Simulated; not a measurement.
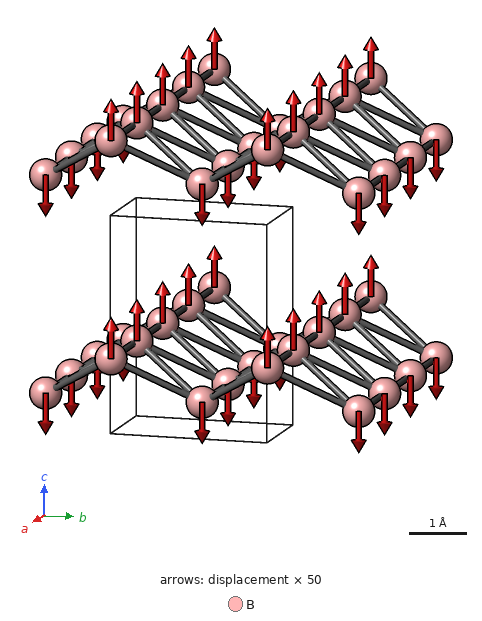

A relaxation of solid B (a generated structure, set up in Pmmn). The starting structure is drawn; red arrows show the displacements (the part carried along by the change of the cell is left out), magnified 50 times.

The picture is a ball-and-stick view of the cell of the calculation, repeated 4 × 2 × 2 with one cell outlined, seen slightly off an axis.

The run lets cell and atoms move.

The calculation used Kohn-Sham DFT of a periodic cell, LDA, built-in PAW.

Input file:
```yaml
crystal:
  lattice:
    - [1.62456, 0.0, 0.0]
    - [0.0, 2.86615, 0.0]
    - [0.0, 0.0, 3.9144]
  atoms:
    - { symbol: B, position: [0.0, 0.5, 0.60926] }
    - { symbol: B, position: [0.5, 0.0, 0.39074] }
hamiltonian:
  xc: lda
  pseudopotentials: { kind: paw }
kpoints:
  mp_grid: { grid: [16, 9, 7] }
scf:
  occupations: { method: fermi_dirac, width: 0.05 }
output:
  forces: true
  stress: true
  eigenvalues: true
relax:
  f_tol: 0.01
  max_steps: 40
  cell: { stress_tol: 0.05 }
```

Run as
```bash
dft run input.yaml --threads 2 --pin off --max-ram 5632MiB --backend cpu --events-out ev --progress --plain --runs-dir out
```

> Describe the change and its energy.

After 6 accepted moves (8 points after the start) the energy has fallen by 33.8 meV per cell of the calculation. The largest force component goes from 0.22 to 0.00031 eV/Å. Pressure: −6.15 GPa at the start and −0.01 GPa at the end. At 2 points the geometry stayed and the basis and grid were re-selected for the new cell (energy shift of 1.9 meV per cell of the calculation at most each time). The largest moves relative to the cell, 0.015 Å, are those of B atoms. The volume changes by −10.2 %, with a 1.625 → 1.617 Å (−0.4 %), b 2.866 → 2.823 Å (−1.5 %), c 3.914 → 3.586 Å (−8.4 %). Some distances before and after: B–B 1.856 → 1.819 Å, B–B 1.625 → 1.617 Å. The space group stays Pmmn (No. 59). The run took 7 s on 2 threads of Arm Neoverse V2, with other jobs on the host, peak memory 0.29 GiB.
